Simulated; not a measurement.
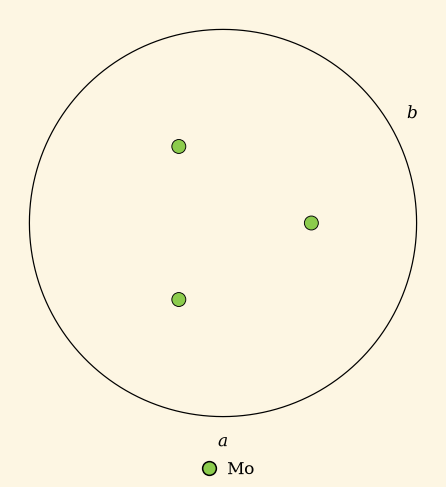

For MoSe2, the input geometry of an electronic-structure calculation (not necessarily at equilibrium); the starting structure was generated, so it need not be a known form of this composition: directions from one selenium atom at (1/3, 2/3, 0.249) to its bonded neighbours, in stereographic projection down c (filled: above the plane of the page or in it, open: below). Symmetry computed with spglib at a tolerance of 0.002 Å; standard conventional cell.

Neighbours are counted up to 3.24 Å for Mo.

```yaml
crystal:
  lattice:
    - [3.30831, 0.00000, 0.00000]
    - [-1.65416, 2.86508, 0.00000]
    - [0.00000, 0.00000, 19.59937]
  atoms:
    - { symbol: Mo, position: [0.00000, 0.00000, 0.00002] }
    - { symbol: Se, position: [0.33333, 0.66667, 0.24884] }
    - { symbol: Se, position: [0.66667, 0.33333, 0.08447] }
    - { symbol: Mo, position: [0.66667, 0.33333, 0.33336] }
    - { symbol: Se, position: [0.00000, 0.00000, 0.58217] }
    - { symbol: Se, position: [0.33333, 0.66667, 0.41781] }
    - { symbol: Mo, position: [0.33333, 0.66667, 0.66669] }
    - { symbol: Se, position: [0.66667, 0.33333, 0.91550] }
    - { symbol: Se, position: [0.00000, 0.00000, 0.75114] }
```

### How many neighbours are there, and at what angles?

3: 3 Mo at 2.53 Å. Angles between bonds: 82° (3×).

### What is the site's symmetry in the crystal?

Point group 3m (C3v), order 6: one threefold axis, three mirror planes. In No. 160, R3m, hexagonal axes this is Wyckoff position 3a.

Cost: the PBEsol single point behind this (3 atoms in its input) needed 2.9 s of wall time on 4 threads (processor not recorded). The command was `dft run input.yaml --threads 4 --pin off --max-ram 3686MiB --backend cpu --events-out ev --progress --plain --runs-dir out`. The program was a development build.
